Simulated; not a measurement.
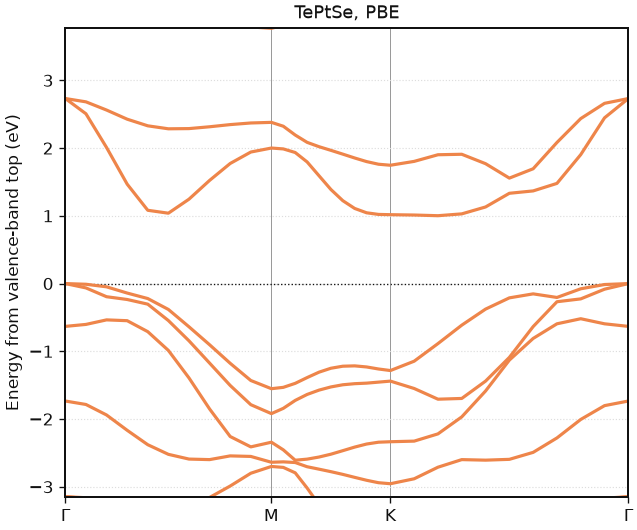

Band structure. Energies are counted from the top of the valence band.

Calculation on a single layer of TePtSe, 3 atoms in the cell, relaxed with r2SCAN.

PBE, built-in PAW set, no spin polarisation, no spin-orbit coupling, 12×12×1 k mesh, 420 eV cutoff, Fermi-Dirac smearing of 0.02 eV.

Read off the fundamental gap and say whether it is direct.

The bands leave a gap. The gap along this path is 1.00 eV and indirect, from the valence-band top at Γ to the conduction-band bottom between K and Γ; the smallest direct gap is 1.30 eV, between Γ and M. At K the lowest conduction band lies only 0.02 eV higher.

How many bands meet at the valence-band top?

Two bands meet at the valence-band top at Γ: it is doubly degenerate (spin aside).

Spin-orbit coupling is left out, which matters for Pt, Te and Se. LDA, GGA and most meta-GGA functionals understate gaps. The sheet was built from a prototype and needn't be a known or stable phase.

Cost: the PBE band structure behind this (3 atoms in its input) took 13 s on 2 threads of AMD EPYC 7R13 (Zen 3), with a peak memory of 0.87 GiB. The host was shared, so the time is rough. The program was a development build.
